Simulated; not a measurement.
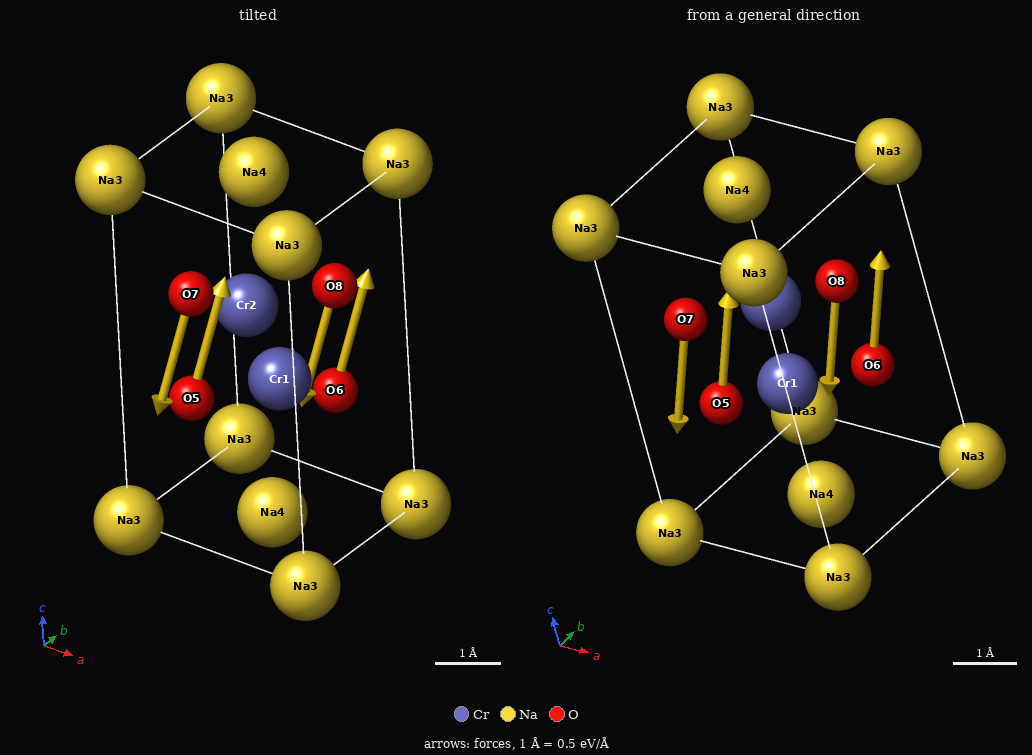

We look at a spheres-only model of the crystal slightly off an axis and from a general direction. The frame is the cell (the run's own, in a reduced setting); atoms at its boundary are shown with their periodic copies. The arrows are the computed forces on the atoms.

System: NaCrO2. Calculation details: DFT, PAW plane waves, r2SCAN+U; plane-wave cutoff 500 eV, k-points about 0.36 Å⁻¹ apart, Fermi-Dirac smearing of 0.1 eV, U_eff = 4.92 eV on Cr d, inter-site V terms, collinear spins.

Question: Are the forces small enough to call this converged?

Answer: No. The atoms still feel forces of up to about 0.87 eV/Å, far above a usual threshold of 0.01 to 0.03 eV/Å.

Question: Name the atom under the greatest force.

Answer: All O atoms, about 0.87 eV/Å.

Shown is a generated cell, made by putting these elements into a known structure type (the compound may or may not exist in this form), as it stood before any relaxation. A calculation with the program used it as input.

Cost: the run behind this (8 atoms in its input) needed 94 s on one thread (processor not recorded). The program was a development build.
